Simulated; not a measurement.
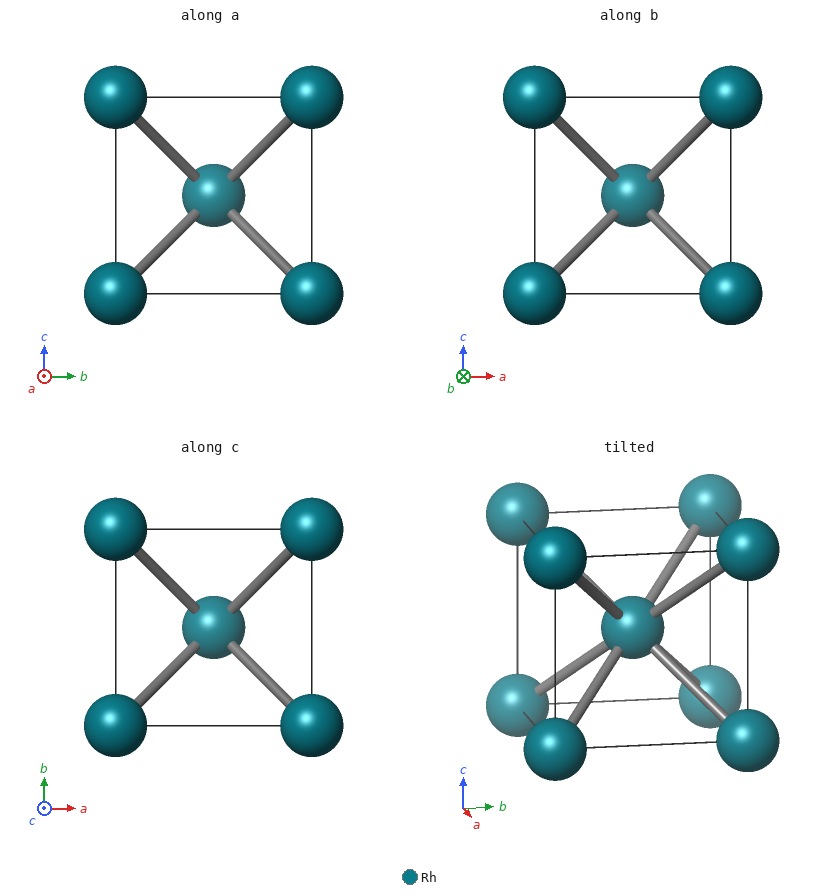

The figure gives a ball-and-stick picture of the atoms, viewed along the a axis, along the b axis, along the c axis and slightly off an axis. Thin lines show the conventional unit cell, with boundary atoms drawn in all their periodic places.

Lattice parameters: a = 3.111 Å, b = 3.111 Å, c = 3.111 Å, α = 90.00°, β = 90.00°, γ = 90.00°.

### Convert the drawing into a table of Wyckoff sites.

Space group Im-3m (No. 229).
| atom | site | x | y | z |
| --- | --- | --- | --- | --- |
| Rh | 2a | 0.0000 | 0.0000 | 0.0000 |

It goes back to a structure type filled with this element by a generator (whether the element takes this form wasn't checked). The cell was then strained or its atoms displaced on purpose. An electronic-structure calculation with the program was run on it.

At this level of theory the cell isn't at rest (stretched, at -18 GPa), so its distances can differ from those at equilibrium, the more so the softer the solid.

The run behind this took 16 s of wall time on one thread of AMD EPYC 7R43 (Zen 3), with a peak memory of 0.38 GiB. The command was `dft run input.yaml --threads 1 --pin off --max-ram 2048MiB --backend cpu --events-out ev --progress --plain --runs-dir out`. The host was shared with other jobs. The program was a development build.
